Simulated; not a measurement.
HfSiO$_{4}$

```
Si Hf O
1.0
     3.28569    0.00000    0.00000
     0.00000    3.28569    0.00000
     0.00000    0.00000    5.70049
Si Hf O
1 1 4
Direct
  0.50000 0.50000 0.50000
  0.00000 0.00000 0.00000
  0.50000 0.00000 0.62204
  0.00000 0.50000 0.82363
  0.00000 0.50000 0.37796
  0.50000 0.00000 0.17637
```

Space group P-4m2; a cell that goes back to a database of computed crystals (as listed there, or changed since), not necessarily the ambient phase; started from the tetragonal host prototype, which need not be the ambient phase.

All numbers below come from DFT, r2SCAN, plane waves, PAW.

The density is the valence pseudo-density of a PAW calculation; it isn't the true density close to the nuclei.

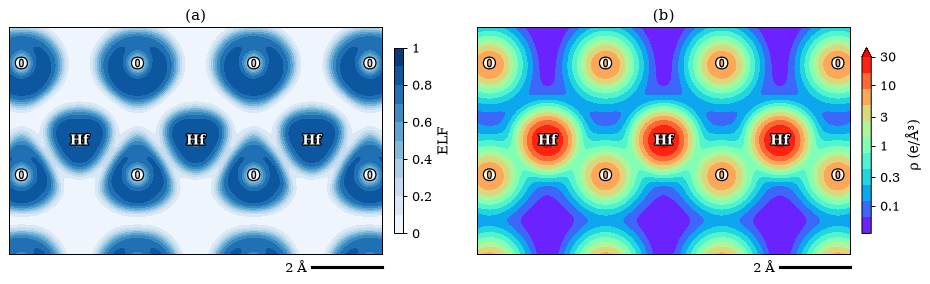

Figure 1. (a) electron localisation function; (b) valence charge density (pseudo) on the (100) plane of the conventional cell.

**Interpret the plot.**

- The section cuts through Hf and O sites.
- Hf–O (1.93 Å): ρ is about 1.2 e/Å³ halfway; the ELF peaks at about 0.80 in the valence shell of O, 0.6 Å from its nucleus, and drops to about 0.20 between the two atoms; no shared electron pair shows on this line.
- Between the atoms the lowest density in this plane is 0.04 e/Å³.
- The features right at Hf lie inside the PAW spheres, where the map follows smoothed inner orbitals and isn't to be read closely.

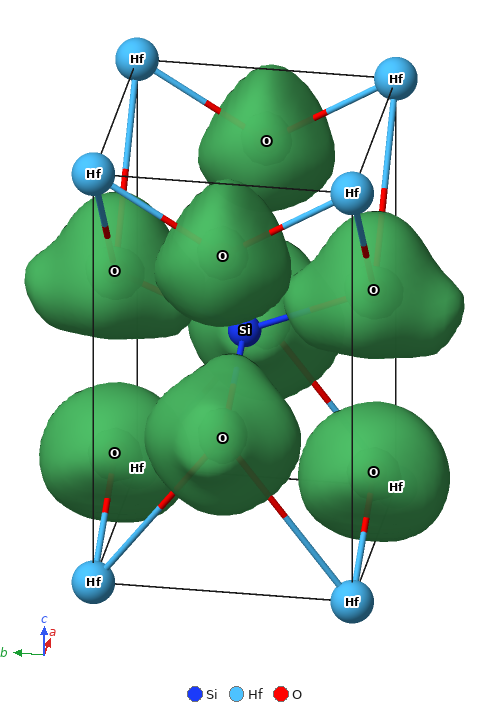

Figure 2. Isosurface of the ELF at 0.65 (green), seen at an oblique angle. Core shells and regions of very low density are left out. Sticks mark near contacts.

**What do the ELF domains correspond to?**

The surface consists of two regions on O in which the atom's valence shell and bonds are merged and two regions wrapped around O (the valence shell of each), counted in one cell of 6 atoms. Regions shared between cells count once. Along the contacts the grid gives the following. Si–O (1.78 Å): the ELF peaks at about 0.85 between the atoms: a polar covalent bond.

**Does the calculation make it a metal, or give it a gap?**

It is gapped, with a Kohn–Sham gap of 3.2 eV on the k-point mesh (the band edges may lie off the mesh, which would make the gap smaller).

Cost: the r2SCAN relaxation behind this (6 atoms in its input) took 48 s of wall time on 2 threads of AMD EPYC 7R13 (Zen 3), with a peak memory of 0.64 GiB. Launch command: `dft run input.yaml --threads 2 --pin off --max-ram 29491MiB --backend cpu --events-out ev --progress --plain --runs-dir out`. The machine was shared, and the program was a development build.
